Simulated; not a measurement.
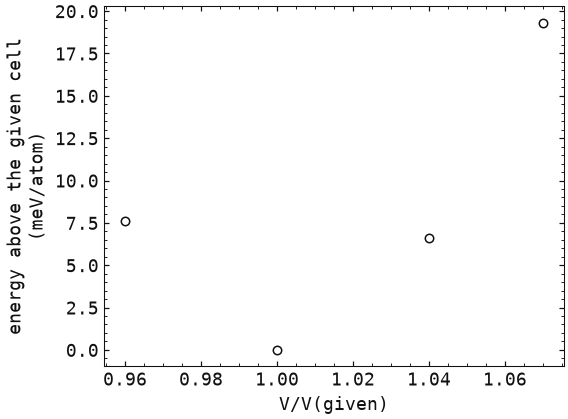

The picture above shows the energy above the given cell against V/V(given) for CaS, space group Fm-3m (No. 225) (cell built by us, not taken from a database).

The given structure:
```
Ca S
1.0
     0.00000    2.84787    2.84787
     2.84787    0.00000    2.84787
     2.84787    2.84787    0.00000
Ca S
1 1
Direct
  0.50000 0.50000 0.50000
  0.00000 0.00000 0.00000
```

Calculation: plane-wave density functional theory, PAW datasets, Gaussian smearing 0.05 eV: equation of state, the given cell scaled in volume with shape and atoms relaxed at each volume (as far as symmetry leaves them free); third-order Birch-Murnaghan fit. Level: r2SCAN, no spin polarisation.

- PAW set: soft_2
- wave cutoff: 500 eV
- k mesh: 8×8×8
- symmetry use: detected

V(given) is 23.10 Å³/atom.

The points at V/V(given) 0.98 and 1.02 are left out of the plot. What values does the calculation give there?

```
V/V(given)  energy above the given cell (meV/atom)
      0.98                                    1.83
      1.02                                    1.72
```

Run times: 6 of the runs behind this (r2SCAN single point; inputs of 2 atoms) took 1.2 to 7.5 s of wall time each (median 1.4 s), on 2 threads of Arm Neoverse V2. Launch command: `dft run input.yaml --threads 2 --pin off --max-ram 2662MiB --backend cpu --events-out ev --progress --plain --runs-dir out`. The hosts were shared, and the program was a development build.
